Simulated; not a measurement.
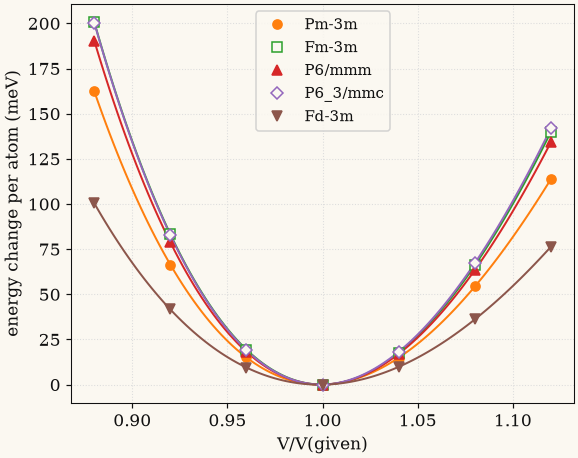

How it was computed, with an electronic-structure code: plane-wave DFT, scalar-relativistic PAW made under PBE with cores redone for the functional, no dispersion; the given relaxed cell is scaled uniformly, energy at zero smearing counts from the unscaled cell, pressure at the given Fermi-Dirac smearing is positive in compression. Level: r2SCAN, no spin polarisation.

```json
{"setting": "wave cutoff", "value": "500 eV"}
{"setting": "smearing width", "value": "0.1 eV"}
```

Figure. Energy change per atom against V/V(given), with one curve for each structure, for Ta. Each energy curve has its own zero, so the curves don't rank the structures.

Settings that differ: Pm-3m: k mesh 13×13×13; Fm-3m: k mesh 14×14×14; P6/mmm: k mesh 9×9×13; P6_3/mmc: k mesh 14×14×4; Fd-3m: k mesh 10×10×10; V(given) differs: Pm-3m 20.23 Å³/atom, Fm-3m 18.62 Å³/atom, P6/mmm 18.41 Å³/atom, P6_3/mmc 18.57 Å³/atom, Fd-3m 27.81 Å³/atom.

The fitted equilibrium volumes, smallest first, are P6/mmm 18.40, P6_3/mmc 18.56, Fm-3m 18.62, Pm-3m 20.21, Fd-3m 27.77 Å³/atom. The fitted bulk moduli, smallest first, are Fd-3m 70, Pm-3m 148, P6/mmm 191, Fm-3m 198, P6_3/mmc 200 GPa.

Cost: 35 timed runs behind this (r2SCAN equation of state) took 4.4 to 35 s of wall time each (median 8.7 s), on one thread of Intel Xeon Platinum 8259CL (Skylake/Cascade Lake). Launch command: `dft run input.yaml --threads 1 --pin off --max-ram 3584MiB --backend cpu --events-out ev --progress --plain --runs-dir out`. The hosts were shared, so the times are rough. The program was a development build.
